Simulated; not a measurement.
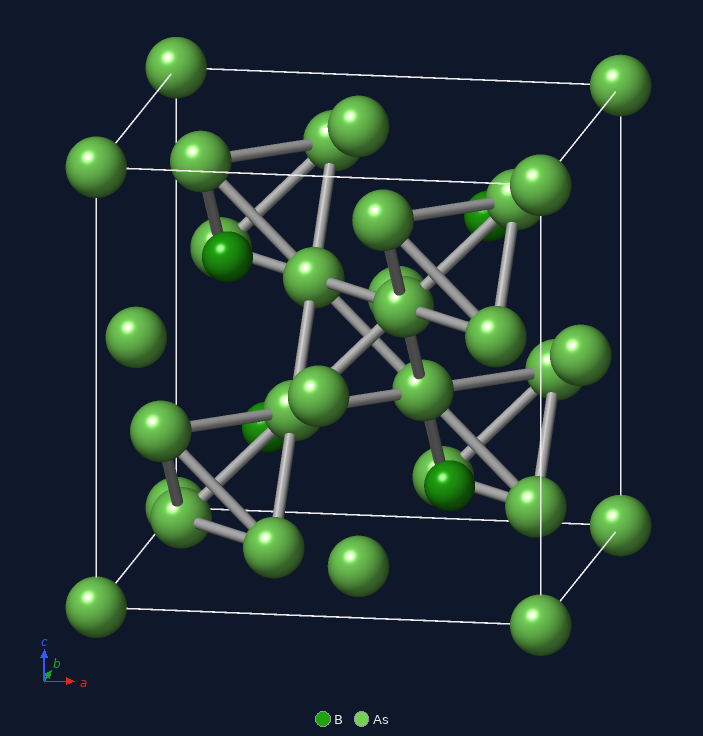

Ball-and-stick representation of a periodic structure, projected slightly off an axis. Lines trace the edges of the conventional unit cell. Cell: a = 7.76 Å, b = 7.76 Å, c = 7.76 Å, α = 90.00°, β = 90.00°, γ = 90.00°.

Its origin is a structure type filled with these elements by a generator (whether the compound takes this form wasn't checked). Earlier steps of the study, as a rule a relaxation of our own, may have changed the cell and positions, so they can lie some per cent off the listed ones. It went into a calculation with the program.

What structure is drawn here?

The stoichiometry is BAs$_{5}$. The lattice is face-centred cubic and the space group F-43m (No. 216). It has 24 atoms to the cell (4 B, 20 As). By contacts within bonding range, the coordination numbers are As 0 to 6 (mean 4.8).

Results below were computed with DFT PBE, scalar-relativistic, plane waves, PAW; the settings were an energy cutoff of 420 eV, k-points about 0.18 Å⁻¹ apart, Gaussian smearing of 0.1 eV, no spin polarisation.

What does the calculation say: metal or gapped?

No gap: in this calculation bands cross the Fermi level.

What net charge does each kind of atom have (Bader)?

B -0.04 e; As +0.01 e.

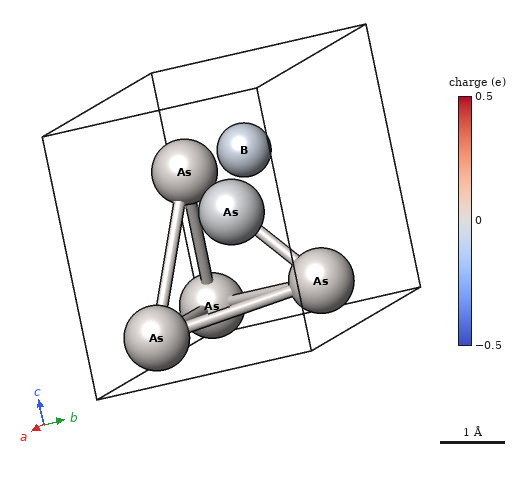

The atoms coloured by those charges. The run's cell of 6 atoms is drawn, so axes and origin can differ from the first picture.

Is the structure relaxed at this level of theory?

Yes. All forces vanish to within 0.01 eV/Å. The pressure is 0.0 GPa, close to zero.

The PBE single point behind this (6 atoms in its input) took 2.9 min of wall time on one thread of Intel Xeon at 2.5 GHz (Skylake/Cascade Lake), with a peak memory of 0.59 GiB. Launch command: `dft run input.yaml --threads 1 --pin off --max-ram 2560MiB --backend cpu --events-out ev --progress --plain --runs-dir out`. The host was shared with other jobs. The program was a development build.
